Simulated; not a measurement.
**MgZnO2: band-structure calculation (part 2 of 2)**

Continued. System: MgZnO2 (4 atoms in the cell). Method: DFT, HSE06, plane waves, PAW, no spin polarisation; cutoff 420 eV, 6×6×4 k-mesh, fixed occupations. The structure was built on a prototype by a generator; it need not be a known phase. The geometry comes from this level: r2SCAN.

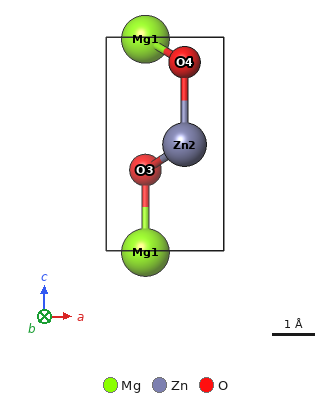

**Figure 1.** The structure (ball-and-stick view of the cell of the calculation, along the b axis; atoms are numbered from 1 in the order of the input).

## File bands.tsv
```
# k_distance	band_0	band_1	band_2	band_3	band_4	band_5	band_6	band_7	band_8	band_9	band_10	band_11	band_12	band_13	band_14	band_15	band_16	band_17	band_18	band_19	band_20	band_21
# fermi_ev = 5.094630
# lock_threshold_ev = 1e-6
# [0, 0, 0] at k_distance = 0.000000
# [0.5, 0, 0] at k_distance = 1.112523
# [0.3333333333, 0.3333333333, 0] at k_distance = 1.754838
# [0, 0, 0.5] at k_distance = 3.178014
# [0.5, 0, 0.5] at k_distance = 4.290537
# [0.3333333333, 0.3333333333, 0.5] at k_distance = 4.932853
# levels_relative_to = fermi_ev
# free_energy_ev = -6380.888838
# largest_residual_norms_ev = 1.612e-4 2.882e-4 3.237e-4 2.358e-4 6.194e-4 8.227e-4 1.650e-3 1.721e-3 1.461e-3 1.613e-3 1.447e-3 9.040e-4 9.022e-4 9.335e-4 7.431e-4 1.145e-3 1.175e-3 9.818e-4 1.129e-3 1.722e-3 2.591e-3 2.650e-3
0.000000	-76.799751	-41.720552	-41.691285	-41.691285	-18.816363	-17.957258	-6.209901	-6.209901	-5.737961	-5.279207	-5.279207	-4.649865	-1.363232	-1.363232	-0.222682	0.000000	0.000000	3.536891	8.773837	11.088451	15.515966	15.515966
1.112523	-76.797804	-41.724388	-41.716661	-41.698840	-18.145765	-17.754168	-6.090627	-5.793742	-5.468592	-5.284407	-5.187609	-4.279651	-3.033027	-2.661270	-2.074221	-1.365221	-0.834303	8.575960	9.149913	9.676288	12.013550	14.222538
1.754838	-76.797564	-41.719114	-41.716237	-41.709142	-18.048877	-17.743096	-5.914280	-5.650560	-5.558113	-5.319746	-4.980576	-3.759609	-3.732292	-2.587816	-2.034716	-1.805266	-1.746694	9.520866	9.994901	10.326336	11.268328	13.400083
3.178014	-76.799758	-41.720584	-41.691282	-41.691282	-18.561907	-18.233356	-6.212180	-6.212180	-6.171157	-5.292947	-5.292947	-3.558538	-1.565948	-1.276943	-1.276943	-0.062221	-0.062221	5.768276	6.821892	13.441433	13.608447	15.254186
4.290537	-76.797811	-41.724375	-41.716657	-41.698835	-18.096645	-17.783580	-6.187080	-5.812665	-5.682835	-5.260708	-5.193036	-4.653020	-3.414821	-1.768752	-1.712902	-1.150308	-0.850532	8.002009	8.361750	11.099289	12.175498	13.425108
4.932853	-76.797570	-41.719099	-41.716229	-41.709138	-18.040414	-17.728067	-5.983111	-5.768613	-5.679705	-5.319101	-4.939927	-4.439059	-3.231648	-2.949377	-2.339842	-1.245350	-0.804206	9.675324	10.170712	10.639747	10.859531	11.517524
```

## File rho_z.tsv
```
# z_ang	rho[e/angstrom^3]
# format = dft-planar-average/11
# lattice	3.260696101	0.000000000	0.000000000
# lattice	-1.630348051	2.823845658	0.000000000
# lattice	0.000000000	0.000000000	5.129140285
# sites	4
# site	12	0.000000000	1.882563772	-0.044660637
# site	30	1.630348051	0.941281886	2.551288761
# site	8	0.000000000	1.882563772	1.938879116
# site	8	1.630348051	0.941281886	4.530488257
0.000000	1.633715e0
0.142476	1.229168e0
0.284952	6.984454e-1
0.427428	3.076163e-1
0.569904	1.325309e-1
0.712381	8.723791e-2
0.854857	8.841929e-2
0.997333	1.113464e-1
1.139809	1.570167e-1
1.282285	2.337728e-1
1.424761	3.576379e-1
1.567237	5.331199e-1
1.709713	7.236405e-1
1.852190	8.790040e-1
1.994666	9.918604e-1
2.137142	1.131539e0
2.279618	1.420118e0
2.422094	1.815433e0
2.564570	1.928875e0
2.707046	1.512661e0
2.849522	8.963382e-1
2.991998	4.661649e-1
3.134475	2.581045e-1
3.276951	1.673549e-1
3.419427	1.308974e-1
3.561903	1.288288e-1
3.704379	1.556577e-1
3.846855	2.141686e-1
3.989331	3.162352e-1
4.131807	4.696369e-1
4.274284	6.477565e-1
4.416760	8.065824e-1
4.559236	9.543433e-1
4.701712	1.167640e0
4.844188	1.466932e0
4.986664	1.697250e0
```

## File v_z.tsv
```
# z_ang	v_es[eV]	v_tot[eV]
# format = dft-planar-average/11
# xc	hse06
# density_cutoff_ev	1680
# datasets	Mg=:simpson_from_first_knot:soft:fock:shift=0	Zn=:simpson_from_first_knot:soft:fock:shift=0	O=:simpson_from_first_knot:soft:fock:shift=0
# lattice	3.260696101	0.000000000	0.000000000
# lattice	-1.630348051	2.823845658	0.000000000
# lattice	0.000000000	0.000000000	5.129140285
# sites	4
# site	12	0.000000000	1.882563772	-0.044660637
# site	30	1.630348051	0.941281886	2.551288761
# site	8	0.000000000	1.882563772	1.938879116
# site	8	1.630348051	0.941281886	4.530488257
0.000000	-3.224743e0	-1.210416e1
0.142476	-1.220079e0	-9.374045e0
0.284952	1.014711e0	-6.309983e0
0.427428	3.548905e0	-2.948425e0
0.569904	5.790106e0	-2.066064e-2
0.712381	7.425400e0	1.770157e0
0.854857	8.543687e0	2.749063e0
0.997333	9.299937e0	3.237970e0
1.139809	9.734138e0	3.286056e0
1.282285	9.329603e0	2.282354e0
1.424761	7.683210e0	-1.572675e-1
1.567237	5.548431e0	-3.064570e0
1.709713	2.947408e0	-6.363576e0
1.852190	2.264231e-1	-9.697317e0
1.994666	-1.836099e0	-1.238232e1
2.137142	-2.916791e0	-1.393143e1
2.279618	-3.047761e0	-1.428449e1
2.422094	-2.367116e0	-1.349323e1
2.564570	-1.026201e0	-1.175354e1
2.707046	1.480218e-1	-9.919863e0
2.849522	1.246201e0	-8.003530e0
2.991998	2.770944e0	-5.493445e0
3.134475	4.566027e0	-2.684044e0
3.276951	6.512700e0	1.022782e-1
3.419427	8.257803e0	1.943872e0
3.561903	9.285856e0	2.884665e0
3.704379	9.620060e0	3.167700e0
3.846855	9.274464e0	2.376099e0
3.989331	7.646240e0	2.152506e-1
4.131807	5.437339e0	-2.635252e0
4.274284	3.173799e0	-5.512881e0
4.416760	8.934058e-1	-8.339566e0
4.559236	-1.307690e0	-1.098924e1
4.701712	-3.228966e0	-1.311053e1
4.844188	-4.430031e0	-1.421951e1
4.986664	-4.526918e0	-1.397842e1
```

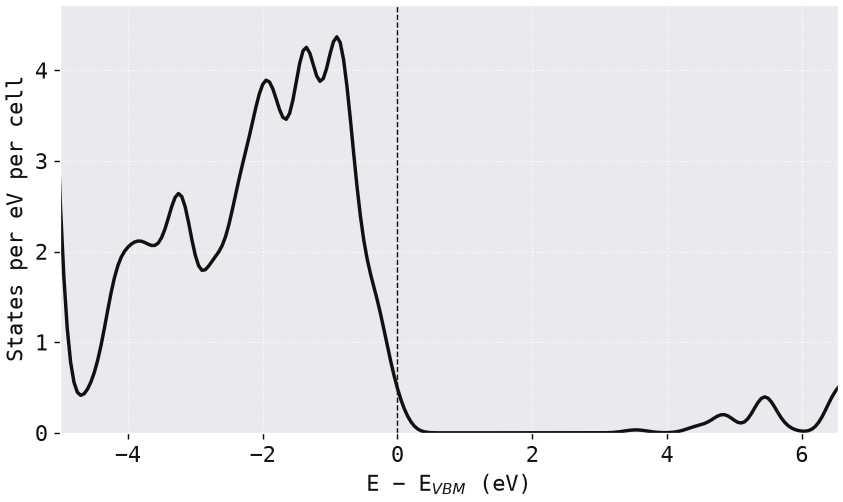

**Figure 2.** Density of states (the curve is built from the levels of the k mesh with Gaussians 0.4 eV wide, which also blur the band edges), with energies from the valence-band top. There is a gap of 3.54 eV on the k-point mesh. Small ripples come from the finite k-point mesh.

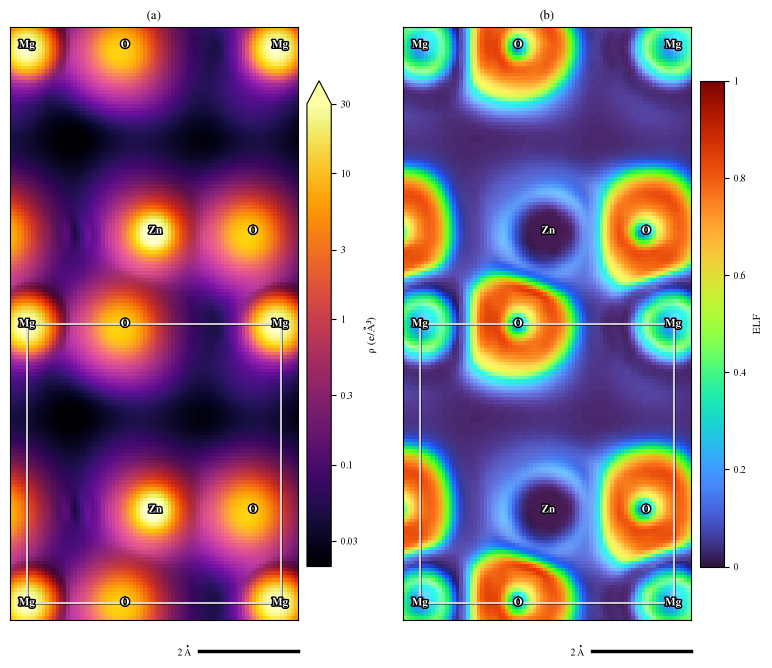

**Figure 3.** (a) valence electron density; (b) ELF on the (110) plane of the conventional cell. The section cuts through Mg, Zn and O sites. Mg–O (1.96 Å): the density is about 0.47 e/Å³ at the midpoint; the ELF is about 0.35 at the midpoint. Zn–O (1.98 Å): ρ at the midpoint is about 0.61 e/Å³; the ELF is about 0.25 at the midpoint. Away from the nuclei the density in this plane falls to 0.02 e/Å³ at its lowest. In a PAW calculation such maps are meaningful between the atoms, not at the nuclei.

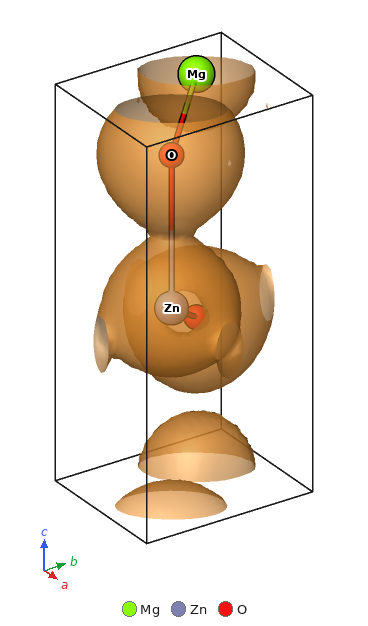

**Figure 4.** Isosurface of the valence pseudo-density at 0.5 e/Å³ (orange), seen slightly off an axis. Sticks mark near contacts. The outline is the cell set on symmetry axes. At this value the density is joined into sheets; it holds about 85 % of the electrons treated as valence (semicore included). It is pinched off along the Mg–O (1.96 Å) contacts. On the grid the lowest density along these lines, outside the cores, is 0.39 e/Å³ (Mg–O, 1.96 Å) and 0.59 e/Å³ (Zn–O, 1.98 Å).

This output came from the following input.

## The input
```yaml
crystal:
  lattice:
    - [3.2606961014, 0.0, 0.0]
    - [-1.6303480507, 2.8238456578, 0.0]
    - [0.0, 0.0, 5.1291402849]
  atoms:
    - { symbol: Mg, position: [0.3333333333, 0.6666666667, -0.0087072364] }
    - { symbol: Zn, position: [0.6666666667, 0.3333333333, 0.4974106029] }
    - { symbol: O, position: [0.3333333333, 0.6666666667, 0.378012495] }
    - { symbol: O, position: [0.6666666667, 0.3333333333, 0.8832841384] }
kpoints:
  mp_grid: { grid: [6, 6, 4] }
  band_path:
    path:
      - [0.0, 0.0, 0.0]
      - [0.5, 0.0, 0.0]
      - [0.3333333333, 0.3333333333, 0.0]
      - [0.0, 0.0, 0.5]
      - [0.5, 0.0, 0.5]
      - [0.3333333333, 0.3333333333, 0.5]
    npoints: 1
hamiltonian:
  xc: hse06
scf:
  occupations: { method: fixed }
  n_extra_bands: 5
output:
  forces: true
  stress: true
  eigenvalues: true
  write_density: true
  write_potential: true
  elf: true
  volumetric_format: npy
```

Launch command:
```bash
dft run input.yaml --threads 2 --pin off --max-ram 2211MiB --backend cpu --events-out ev --progress --plain --runs-dir out
```

## Summary

```csv
quantity,value
outcome,converged
space group (tolerance 0.01 Å),P3m1 (156)
electrons treated,34
free energy,−6380.8888 eV
Fermi energy,5.095 eV
gap on the k-point mesh,3.54 eV
pressure,0.77 GPa
largest force (length of the vector),0.037 eV/Å
hardware,"2 threads of Arm Neoverse V1, 24 GiB of memory available, shared host"
wall time,64 s (CPU time 2 min)
peak memory,1.3 GiB
```

## Remarks

The program warns: the exchange loop's threshold is looser than advised for the stress; the SCF threshold is looser than advised for the printed stress.
